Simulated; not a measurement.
Single-point calculation of Yb

The run: single-point calculation of Yb (1 atom in the cell). Method and program: DFT, PBE, all-electron datasets made for the crystal, no spin polarisation.

Some settings of this run were made unusual or wrong on purpose. Figures and captions count atoms from 1; the log counts them from 0 in places.

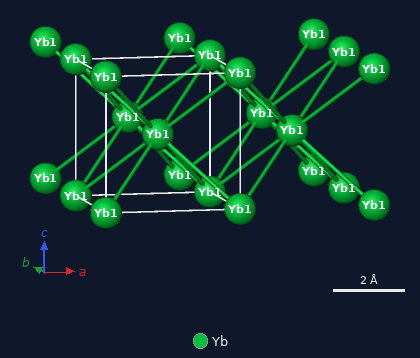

Fig. 1: The structure as given in the input (ball-and-stick view of the cell 2 times as large as that of the calculation, set on its symmetry axes, repeated 2 × 2 × 1, seen slightly off an axis; atoms are numbered from 1 in the order of the input). An atom can appear more than once, as a periodic image.

**Input file**
```yaml
crystal:
  lattice:
    - [-1.9449721565, 1.9449721565, 1.9449721565]
    - [1.9449721565, -1.9449721565, 1.9449721565]
    - [1.9449721565, 1.9449721565, -1.9449721565]
  atoms:
    - { symbol: Yb, position: [0.0, 0.0, 0.0] }
kpoints:
  mp_grid: { grid: [14, 14, 14] }
scf:
  occupations: { method: fixed }
  max_iter: 75
hamiltonian:
  xc: pbe
  pseudopotentials: { kind: all_electron, datasets: crystal }
output:
  forces: true
  stress: true
  eigenvalues: true
```

Launch command:
```bash
dft run input.yaml --threads 1 --pin off --max-ram 3072MiB --backend cpu --events-out ev --progress --plain --runs-dir out
```

**Log**
```
hamiltonian.pseudopotentials.datasets: crystal makes datasets for this crystal and solves the spheres of its atoms anew in each pass: cutoff 280.0 eV, the density's 1120.0 eV; recipe 07878d30cd2d.33, for an error of 0.50 meV an atom under PBE, 0.5 meV for the cell; an energy difference from a run of another recipe may be off by several times the error for the cell, under r2SCAN by more, where some 0.1 meV an atom stays at smaller errors; Yb in spheres of 1.376 Å, 24 of its electrons in bands
Engine: dft, aarch64-unknown-linux-gnu
Pseudopotentials: kind: all_electron
Pseudopotential: Yb, paw, valence charge 24, recommended cutoff 280 eV (normal), crystal/all_electron/pbe/scalar/gaussian/Yb, Koelling and Harmon's equation, gaussian nucleus
Functional definition: PBE
  parameter kappa = 0.804
  parameter beta = 0.06672455060314922
  exchange = pbe_x(kappa = kappa, mu = beta*pi^2/3)
  correlation = pbe_c(beta = beta)
davidson cushion auto → on  (no smearing: the cushion is to keep the highest requested band from converging to the state above it; pin scf.eigensolver.cushion to override)
Crystal: 1 atoms, lattice volume = 29.431 Å³
Basis set: ecut = 280 eV, 321 PW (Γ), exchange–correlation on 40×40×40 points (8 copies of the dense FFT grid, shifted against one another)
Bands: 16, of which v1, the nominal top of the filled ones, is band 12 counted from 1 (11 counted from 0)
Symmetry: 48 space group operations
Space group: Im-3m (ITA 229), of the structure as read, at distance tolerance 3.1e-5 Å
k-points: 104 of 2744
Non-local potential: Yb, projectors of the file, l = 0: 2, l = 1: 2, l = 2: 1, l = 3: 2
PAW form: soft (Blöchl's): semilocal exchange-correlation on the pseudo side does not see the compensation charge
PAW one-centre angular grid: Yb, 590 points (default); XC on its mesh's 1827 points in the sphere
Initial density: superposition of atomic densities (neutral atoms: chi_scale 0, normalization atom)
Initial wavefunctions: pseudopotential atomic-orbital guess
Functional: x = pbe(κ = 0.804, μ = 0.2195149727645171), c = pbe(β = 0.06672455060314922)
iter 1 solved again at ethr=1.00e-1 eV; its pass at ethr=1.00e-1 eV (dr2=3.90e1 eV) is discarded
SCF iter   1: F=—  HF=-382545.869251 eV  |F-HF|=—  |Δ(HF+E_count)|=         —  Δρ=3.47e-1  dr2=3.92e1  ethr=1.00e-1  ⟨swp⟩=2.1  Hψ=9494  notcnv=0
preconditioner: auto → none  [insulator: Δε(μ)=0.004 eV  Ē_g=9.336 eV  n_scr=12 (ndim 8)  ℏωp=32.1 eV  f_vac=0.000  ε∞_Penn≈12.8]
SCF iter   2: F=—  HF=-382588.798382 eV  |F-HF|=—  |Δ(HF+E_count)|=    4.29e1  Δρ=3.41e-1  dr2=3.56e1  ethr=1.00e-1  ⟨swp⟩=3.0  Hψ=5411  notcnv=0  defer=2  recentre
SCF iter   3: F=—  HF=-382549.975489 eV  |F-HF|=—  |Δ(HF+E_count)|=    3.88e1  Δρ=1.72e-1  dr2=8.88e0  ethr=1.00e-1  ⟨swp⟩=3.0  Hψ=4375  notcnv=0
SCF iter   4: F=—  HF=-382547.809428 eV  |F-HF|=—  |Δ(HF+E_count)|=    2.17e0  Δρ=1.34e-1  dr2=5.51e0  ethr=3.70e-2  ⟨swp⟩=2.0  Hψ=3744  notcnv=0
SCF iter   5: F=—  HF=-382543.622413 eV  |F-HF|=—  |Δ(HF+E_count)|=    4.19e0  Δρ=9.42e-2  dr2=2.91e0  ethr=2.29e-2  ⟨swp⟩=3.0  Hψ=4983  notcnv=0
iter 6 solved again at ethr=7.18e-6 eV; its pass at ethr=1.21e-2 eV (dr2=1.72e-3 eV) is discarded
SCF iter   6: F=—  HF=-382543.156933 eV  |F-HF|=—  |Δ(HF+E_count)|=   4.65e-1  Δρ=2.96e-3  dr2=1.61e-3  ethr=7.18e-6  ⟨swp⟩=3.0  Hψ=8028  notcnv=0
SCF iter   7: F=—  HF=-382543.106165 eV  |F-HF|=—  |Δ(HF+E_count)|=   5.08e-2  Δρ=2.68e-2  dr2=2.33e-1  ethr=6.70e-6  ⟨swp⟩=4.0  Hψ=5566  notcnv=0
SCF iter   8: F=—  HF=-382543.090063 eV  |F-HF|=—  |Δ(HF+E_count)|=   1.61e-2  Δρ=1.88e-2  dr2=1.13e-1  ethr=6.70e-6  ⟨swp⟩=3.0  Hψ=5602  notcnv=0
SCF iter   9: F=—  HF=-382543.078858 eV  |F-HF|=—  |Δ(HF+E_count)|=   1.12e-2  Δρ=7.15e-3  dr2=1.51e-2  ethr=6.70e-6  ⟨swp⟩=3.0  Hψ=5350  notcnv=0
SCF iter  10: F=—  HF=-382543.085507 eV  |F-HF|=—  |Δ(HF+E_count)|=   6.65e-3  Δρ=7.69e-3  dr2=2.00e-2  ethr=6.70e-6  ⟨swp⟩=3.0  Hψ=5409  notcnv=0  recentre
SCF iter  11: F=—  HF=-382543.078363 eV  |F-HF|=—  |Δ(HF+E_count)|=   7.14e-3  Δρ=1.39e-3  dr2=5.15e-4  ethr=6.70e-6  ⟨swp⟩=3.0  Hψ=5267  notcnv=0
SCF iter  12: F=—  HF=-382543.084024 eV  |F-HF|=—  |Δ(HF+E_count)|=   5.66e-3  Δρ=8.24e-3  dr2=2.24e-2  ethr=2.15e-6  ⟨swp⟩=3.0  Hψ=5408  notcnv=0
SCF iter  13: F=—  HF=-382543.144535 eV  |F-HF|=—  |Δ(HF+E_count)|=   6.05e-2  Δρ=3.73e-2  dr2=4.55e-1  ethr=2.15e-6  ⟨swp⟩=4.0  Hψ=5651  notcnv=0  recentre
SCF iter  14: F=—  HF=-382543.081936 eV  |F-HF|=—  |Δ(HF+E_count)|=   6.26e-2  Δρ=6.17e-3  dr2=1.21e-2  ethr=2.15e-6  ⟨swp⟩=4.0  Hψ=5736  notcnv=0
SCF iter  15: F=—  HF=-382543.080268 eV  |F-HF|=—  |Δ(HF+E_count)|=   1.67e-3  Δρ=1.67e-3  dr2=8.68e-4  ethr=2.15e-6  ⟨swp⟩=3.0  Hψ=5277  notcnv=0
SCF iter  16: F=—  HF=-382543.080148 eV  |F-HF|=—  |Δ(HF+E_count)|=   1.20e-4  Δρ=1.03e-4  dr2=3.44e-6  ethr=2.15e-6  ⟨swp⟩=2.0  Hψ=4680  notcnv=0
SCF iter  17: F=—  HF=-382543.080145 eV  |F-HF|=—  |Δ(HF+E_count)|=   3.04e-6  Δρ=5.59e-5  dr2=1.01e-6  ethr=1.43e-8  ⟨swp⟩=3.0  Hψ=4233  notcnv=0
SCF iter  18: F=—  HF=-382543.080145 eV  |F-HF|=—  |Δ(HF+E_count)|=   1.66e-7  Δρ=1.03e-5  dr2=3.58e-8  ethr=4.22e-9  ⟨swp⟩=2.0  Hψ=3744  notcnv=0
SCF iter  19: F=-382543.080145 eV  HF=-382543.080145 eV  |F-HF|=2.68e-9  |Δ(HF+E_count)|=   5.53e-9  Δρ=1.62e-6  dr2=9.05e-10  ethr=1.49e-10  ⟨swp⟩=2.0  Hψ=3744  notcnv=0
WARN: a fill by count may have filled part of one level: at k-index 56 the highest filled band, 15.145822 eV, and the lowest empty band, 15.145822 eV, stand 0.000e0 eV apart, within the solve's uncertainty, 1.768e-4 eV. If they are one level, whatever splits it, however little, can move the result. A smearing (`scf.occupations.method` with a `width`) well over the split that the run's distortions make, where the deck can take one, can fill the level evenly. On an open shell (a free atom, a radical) an even fill, a smearing's or one that the run's symmetry operations hold, can lie tenths of an eV above a state that splits the level, and an energy difference taken against it is then off by as much. To look for that state on an open shell, re-run with `crystal.symmetry.detect: false`, without `crystal.symmetry.time_reversal: true` (on a non-collinear deck from a starting moment too), where the deck allows it, and compare the energies; that run can end on one of several states, or fail to converge. If the gap is true, a tighter SCF threshold (`scf.convergence.dr2_threshold`, or `saddle.dr2_threshold`, `phonons.dr2_threshold` by `fd` or `hamiltonian.hubbard.lr.dr2_threshold` where that key governs the SCF) lowers that uncertainty; where it stays it is the eigensolver's: a larger `scf.n_extra_bands` or, on support functions, `scf.eigensolver.kind: davidson` lowers it. See `scf.occupations.method`, Limitations, in the input reference
SCF 1 converged in 19 iterations: F = -382543.080145 eV  dr2 = 9.05e-10
  Residual-converged pass: ⟨swp⟩=3.0  Hψ=4340  notcnv=0  max |occ|·‖R‖ = 3.6e-6 eV (tolerance 3.7e-6 eV)  dr2=9.77e-10  dr2_onsite=3.38e-9  max |Δocc| = 0.0e0
  greatest PAW one-centre occupation: 0.996 electrons in one spin orbital (limit 2), on the Yb atom at site 0 (counted from 0), in its partial waves of l = 0
```

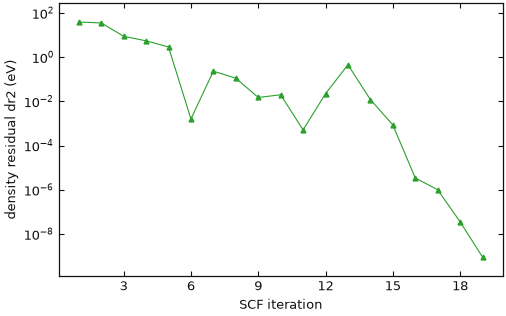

Fig. 2: Convergence of the self-consistent field: density residual dr2 against the SCF iteration. The residual falls unevenly and jumps up by a factor of two or more 3 times on the way down.

```
SCF converged after 19 iterations
Free energy (F): -382543.080145 eV
Harris-Foulkes:  -382543.080145 eV  (|F-HF|=2.68e-9)
Internal energy: -382543.080145 eV  (E = F + TS)
E sigma→0 (E₀):  -382543.080145 eV
Past the cutoff: the bands carry plane waves up to 1.75 times it, of which those up to 1.5 times it add -0.001778 eV an atom, each by itself; the spheres take 0.000336 eV an atom off the energy for waves past 1.75 times it
By the cutoff:   a pressure is off by up to 0.006 GPa (1.2 times the spheres' own share and the shells' term, over an atom's volume, and 0.004 GPa: a bound that held against runs at twice the plane waves)
Past the cutoffs: a stress includes 0.0055 GPa for waves and charges beyond them, in addition to the slope of what the spheres take
In the spheres:  the bands' charges fall short by 5.8e-7 e at most (sound up to 1e-3)
Fermi energy:    15.145822 eV
--- Per-component energies (eV) ---
  E_band       = 97.808170
  E_kinetic    = 211.517392
  E_local      = -4098.698222  (includes V_loc(G=0)·N_el)
  E_nonlocal   = -1068.822776
  E_hartree    = 2016.328091
  E_xc         = -84.330993
  E_vxc        = -109.588832  (∫ρ·V_xc dr)
  E_paw        = -388680.145671  (= ΣΔE_a)
  E_vpaw       = -11910.138094  (= ΣTr[D̂ρ^β])
  E_ewald      = -3879.813224
  E_smearing   = -0.000000  (= −TS)
  E_closure    = 13040.885257  (closes the sum)
  Σ components = -382543.080145   (vs F -382543.080145, Δ=0.00e0)
  The terms above E_closure are by the made datasets' own strengths, without shells solved beside the bands.
--- Forces (eV/Å), atoms counted from 1 ---
  atom   1  Yb     0.00000000     0.00000000     0.00000000
  max |Σ_I F_I| component: 2.16e-32 eV/Å
--- Stress (GPa, compression-positive) ---
        4.836576       0.000000      -0.000000
        0.000000       4.836576       0.000000
        0.000000       0.000000       4.836576
  P = ⅓ Tr σ = 4.8366 GPa (48.366 kbar)
--- Band table (eV; the first three rows and the last of 104) ---
  k-point 0: bands = ["-36.7630", "-8.8027", "-8.8027", "-8.8027", "9.2349", "14.1827", "14.1827", "14.1827", "14.3708", "14.3708", "14.3708", "14.4018", "17.9137", "17.9137"]
  k-point 1: bands = ["-36.7608", "-8.8374", "-8.8133", "-8.8029", "9.3909", "14.1828", "14.1847", "14.1873", "14.3646", "14.3675", "14.3678", "14.3926", "17.7855", "17.8474"]
  k-point 2: bands = ["-36.7545", "-8.9332", "-8.8428", "-8.8035", "9.8405", "14.1835", "14.1897", "14.2010", "14.3469", "14.3481", "14.3606", "14.3829", "17.4549", "17.5521"]
  k-point 103: bands = ["-36.6835", "-9.2547", "-9.2547", "-9.2547", "13.8025", "13.8025", "14.1820", "14.2533", "14.2533", "14.2533", "14.3830", "14.3830", "14.3831", "21.3066"]
```

**Outcome**

| quantity | value |
| --- | --- |
| outcome | converged |
| space group (tolerance 0.01 Å) | Im-3m (229) |
| electrons in bands (core shells apart) | 24 |
| free energy | −382543.0801 eV |
| Fermi energy | 15.146 eV |
| pressure | 4.84 GPa |
| largest force (length of the vector) | under 0.001 eV/Å |
| hardware | 1 thread of Arm Neoverse V1, 112 GiB of memory available, shared host |
| wall time | 15 s |
| peak memory | 0.41 GiB |

A setting was made wrong on purpose: fixed occupations whatever the gap (`scf.occupations`). Fixed occupations are valid only where a gap stays open. The program still converged, but the numbers can't be taken as results for the intended system. Notes on the run: filled and empty bands overlap.
